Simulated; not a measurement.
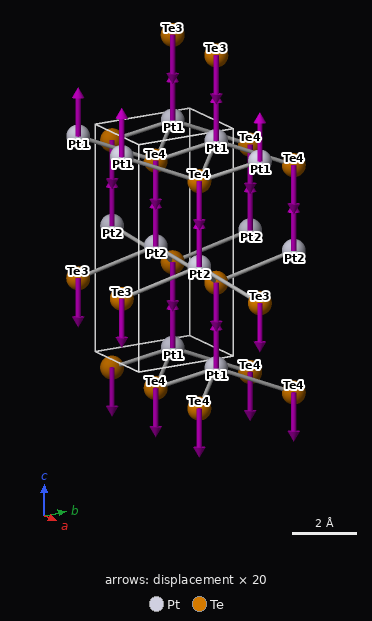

This is a relaxation of crystalline TePt (a generated structure, set up in P6_3mc). The starting structure is drawn; purple arrows show the displacements (the part carried along by the change of the cell is left out), 20 times their true length.

A ball-and-stick model of the cell of the calculation, repeated 2 × 1 × 1 with one cell outlined, seen slightly off an axis.

Case: cell and atoms relaxed from a first guess.

All numbers below come from DFT, PBE, PAW with the program's default frozen-core files, scalar-relativistic. Set-up: plane-wave cutoff 420 eV; k-point mesh 9 × 9 × 5; occupations fermi dirac; smearing width 0.03 eV; no spin polarisation; cell and atoms relaxed; force threshold 0.005 eV/Å; at most 80 steps.

What happened in the run?

After 10 accepted moves (11 points after the start) the energy has fallen by 123 meV per atom. The largest force component goes from 0.051 to 0.001 eV/Å. Pressure: −7.98 GPa at the start and 0.01 GPa at the end. The SCF was repeated once at an unchanged geometry on a basis and grid sized afresh for the cell, which shifted the energy by 0.9 meV per atom at most. The largest moves relative to the cell, 0.079 Å, are those of Pt1, Pt2, Te3 and Te4. Pt2 goes along +c. By element the largest moves are Pt 0.079 Å, Te 0.079 Å. The drawn cell changes as follows: a = b 4.477 → 4.117 Å (−8.0 %), c 7.297 → 7.418 Å (+1.7 %); the volume changes by −14.0 %. Near-neighbour distances that change, for instance: Pt1–Te4 2.738 → 2.610 Å, Pt1–Te3 2.744 → 2.631 Å. Bond angles that change, for instance: Te4–Pt1–Te4 109.6° → 104.1°, Pt2–Te3–Pt2 109.6° → 104.1°, Te3–Pt1–Te4 109.3° → 114.4°. The space group stays P6_3mc (No. 186). The run took about 2.5 core-minutes on a shared host.
